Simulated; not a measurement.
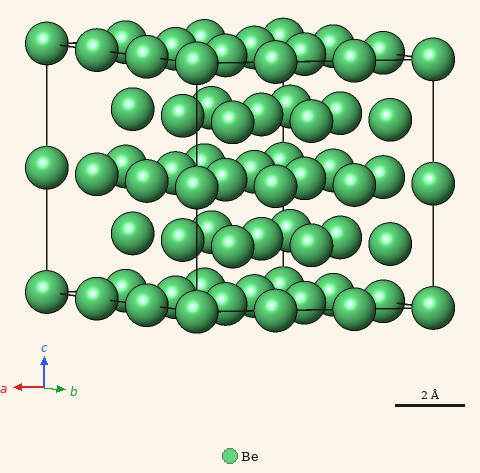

Starting frame of a dynamics run of a 36-atom cell of Be. The cell was cut from the hcp crystal. A spheres-only model of the simulation cell, seen from a free direction.

All numbers below come from DFT PBE-D3(BJ), scalar-relativistic, plane waves, PAW.

The input:
```yaml
accuracy: low
crystal:
  lattice:
    - [6.982643, 0.0, 0.0]
    - [-3.491321, 6.047146, 0.0]
    - [0.0, 0.0, 7.294534]
  atoms:
    - { symbol: Be, position: [0.0, 0.0, 0.0] }
    - { symbol: Be, position: [0.1111111, 0.2222222, 0.25] }
    - { symbol: Be, position: [0.0, 0.0, 0.5] }
    - { symbol: Be, position: [0.1111111, 0.2222222, 0.75] }
    - { symbol: Be, position: [0.0, 0.3333333, 0.0] }
    - { symbol: Be, position: [0.1111111, 0.5555556, 0.25] }
    - { symbol: Be, position: [0.0, 0.3333333, 0.5] }
    - { symbol: Be, position: [0.1111111, 0.5555556, 0.75] }
    - { symbol: Be, position: [0.0, 0.6666667, 0.0] }
    - { symbol: Be, position: [0.1111111, 0.8888889, 0.25] }
    - { symbol: Be, position: [0.0, 0.6666667, 0.5] }
    - { symbol: Be, position: [0.1111111, 0.8888889, 0.75] }
    - { symbol: Be, position: [0.3333333, 0.0, 0.0] }
    - { symbol: Be, position: [0.4444444, 0.2222222, 0.25] }
    - { symbol: Be, position: [0.3333333, 0.0, 0.5] }
    - { symbol: Be, position: [0.4444444, 0.2222222, 0.75] }
    - { symbol: Be, position: [0.3333333, 0.3333333, 0.0] }
    - { symbol: Be, position: [0.4444444, 0.5555556, 0.25] }
    - { symbol: Be, position: [0.3333333, 0.3333333, 0.5] }
    - { symbol: Be, position: [0.4444444, 0.5555556, 0.75] }
    - { symbol: Be, position: [0.3333333, 0.6666667, 0.0] }
    - { symbol: Be, position: [0.4444444, 0.8888889, 0.25] }
    - { symbol: Be, position: [0.3333333, 0.6666667, 0.5] }
    - { symbol: Be, position: [0.4444444, 0.8888889, 0.75] }
    - { symbol: Be, position: [0.6666667, 0.0, 0.0] }
    - { symbol: Be, position: [0.7777778, 0.2222222, 0.25] }
    - { symbol: Be, position: [0.6666667, 0.0, 0.5] }
    - { symbol: Be, position: [0.7777778, 0.2222222, 0.75] }
    - { symbol: Be, position: [0.6666667, 0.3333333, 0.0] }
    - { symbol: Be, position: [0.7777778, 0.5555556, 0.25] }
    - { symbol: Be, position: [0.6666667, 0.3333333, 0.5] }
    - { symbol: Be, position: [0.7777778, 0.5555556, 0.75] }
    - { symbol: Be, position: [0.6666667, 0.6666667, 0.0] }
    - { symbol: Be, position: [0.7777778, 0.8888889, 0.25] }
    - { symbol: Be, position: [0.6666667, 0.6666667, 0.5] }
    - { symbol: Be, position: [0.7777778, 0.8888889, 0.75] }
basis:
  ecutwfc: 420.0
kpoints:
  mp_grid: { grid: [2, 2, 2] }
hamiltonian:
  xc: pbe
  dispersion: d3bj
scf:
  occupations: { method: fermi_dirac, width: 0.24 }
  lower_state_search: "off"
md:
  timestep: 0.75
  n_steps: 70
  ensemble: nve
  temperature: 5600.0
  initial_velocities: maxwell_boltzmann
  seed: 277813
```

Command:
```bash
dft run input.yaml --threads 1 --pin off --max-ram 3072MiB --backend cpu --events-out ev --progress --plain --runs-dir out
```

**Predict how the run goes.**

Over the second half the temperature averages 2017 K (spread ±82 K). The first frame carries almost no forces, so kinetic energy first flows into potential energy: the temperature drops from 5600 to 1762 K within 15 fs, and without a thermostat its mean stays below the start. The potential energy in the second half lies on average 451 meV per atom above the first frame. Root-mean-square distances from the starting positions over the second half, with the common drift of all atoms taken out: Be 0.64 Å. That is already a fair part of the typical shortest distance between atoms in the first frame, about 2.3 Å and still growing, as in a liquid, though 52 fs is too short to measure diffusion.

Along the run (each row but the first and the last is the mean over the interval that it begins):

```tsv
time (fs)	potential energy (meV/atom)	T (K)
0.0	0.0	5600
8.2	416.5	2291
16.5	447.0	2046
24.8	441.9	2087
33.0	447.5	2042
41.2	464.1	1911
49.5	449.0	2030
```

The paths of the atoms:

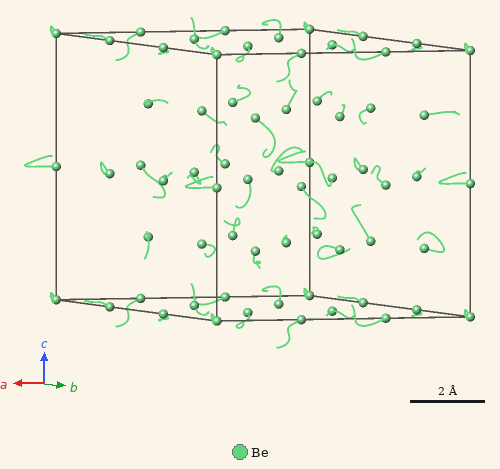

Limits of the set-up: the k-point mesh may be coarse for a cell with partly filled bands; the program's low-accuracy preset was used.

Run time: the PBE-D3(BJ) dynamics run behind this (36 atoms in its input) needed 7.4 min on one thread (processor not recorded). The program was a development build.
